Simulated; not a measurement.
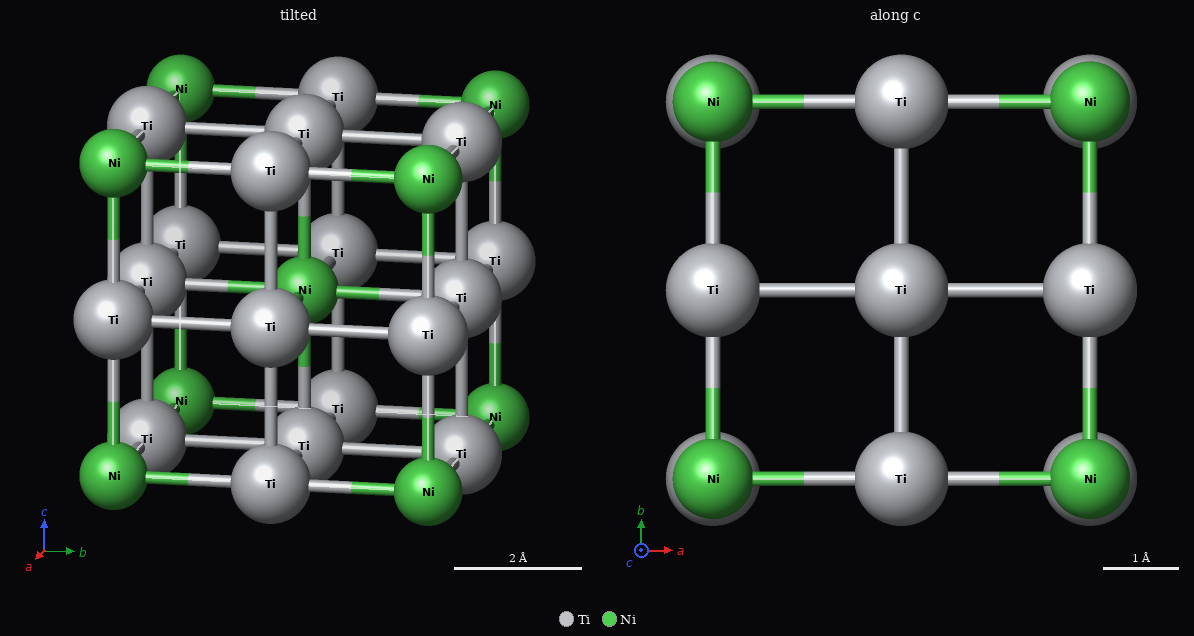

The crystal in a ball-and-stick representation, seen slightly off an axis and along the c axis. The edges of the conventional unit cell are marked. Cell: a = 5.07 Å, b = 5.07 Å, c = 5.07 Å, α = 90.00°, β = 90.00°, γ = 90.00°.

The structure was taken from a random cell made by a generator, so it need not be a real form of the compound. Earlier steps of the study may have refined or changed the cell and positions. It was the input of a calculation with the program.

Notes on the structure:

Answer. The material is Ti$_{3}$Ni. It takes space group Im-3m (No. 229) on a body-centred cubic lattice. The cell comprises 2 formula units: 6 Ti, 2 Ni. Each Ti atom is coordinated by four Ti and two Ni in an octahedral arrangement (about 2.5 Å to Ti, 2.5 Å to Ni). Each Ni atom is coordinated by six Ti in an octahedral arrangement at about 2.5 Å. The bonds build a three-dimensional framework.

The calculation used DFT PBE, scalar-relativistic, plane waves, PAW, with a cutoff energy of 420 eV, k-points about 0.13 Å⁻¹ apart, Gaussian smearing of 0.1 eV, no spin polarisation (a spin-restricted run, not always the ground state).

Predict the gap.

Answer. No gap: in this calculation bands cross the Fermi level.

What does a Bader analysis give?

Answer. Ti +0.50 e; Ni -1.51 e.

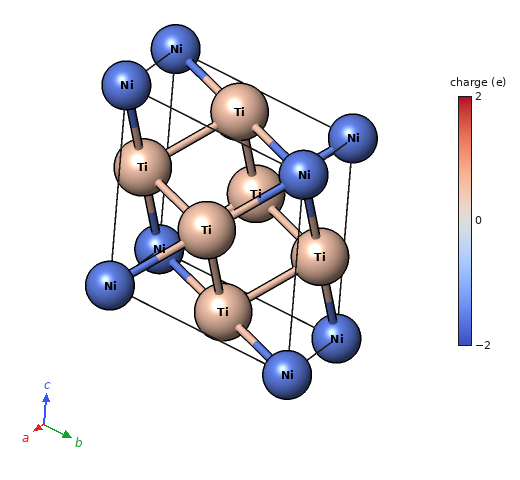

The atoms coloured by those charges. The run's cell of 4 atoms is drawn, so axes and origin can differ from the first picture.

Is the structure relaxed at this level of theory?

Answer. Yes. All forces vanish to within 0.01 eV/Å. The pressure is 0.0 GPa, close to zero.

Cost: the PBE single point behind this (4 atoms in its input) needed 71 s of wall time on one thread of Arm Neoverse V2, with a peak memory of 0.51 GiB. Command: `dft run input.yaml --threads 1 --pin off --max-ram 2560MiB --backend cpu --events-out ev --progress --plain --runs-dir out`. The host was shared, so the time is rough. The program was a development build.
